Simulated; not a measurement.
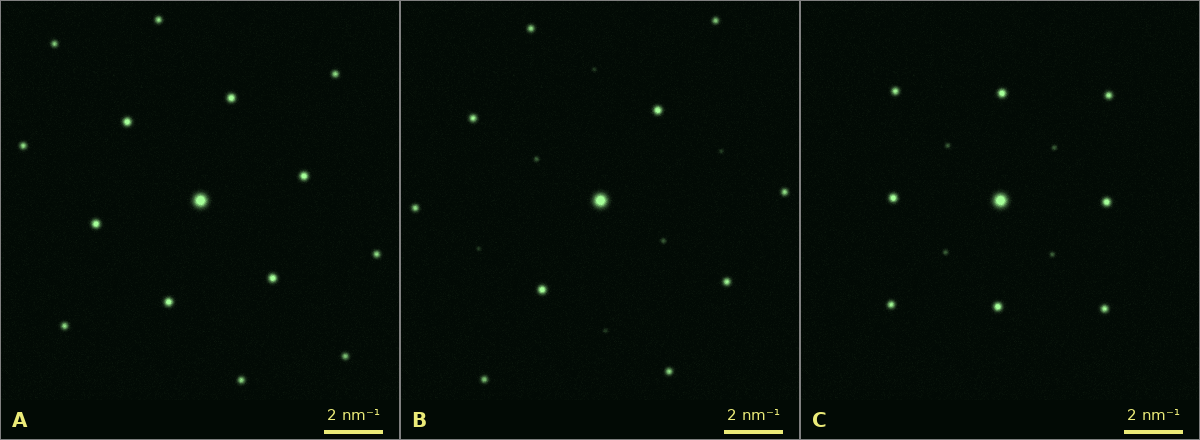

Computed electron diffraction patterns, 300 kV, single scattering only, B = 0.5 Å².

All three come from CeTe, space group Pm-3m (No. 221), a = 3.786 Å. Structure: the input geometry of an electronic-structure calculation (not necessarily at equilibrium); the starting structure was generated, so it need not be a known form of this composition.

```
Ce Te
1.0
     3.78578    0.00000    0.00000
     0.00000    3.78578    0.00000
     0.00000    0.00000    3.78578
Ce Te
1 1
Direct
  0.00000 0.00000 0.00000
  0.50000 0.50000 0.50000
```

Q: Assign the zone axes [001], [110], [111] to A, B and C.

A: A is [111]: hexagonal net of -1 1 0 at d = 2.68 Å and -1 0 1 at d = 2.68 Å, at 60.0°. B is [110]: rectangular net of 0 0 1 (weak) at d = 3.79 Å and 1 -1 0 at d = 2.68 Å, at 90.0°. C is [001]: square net of 1 0 0 (weak) at d = 3.79 Å and 0 1 0 (weak) at d = 3.79 Å, at 90.0°.

The PBE+U single point behind this (2 atoms in its input) took 26 s (wall time) on 2 threads of Arm Neoverse N1. The host was shared, so the time is rough. The program was a development build.
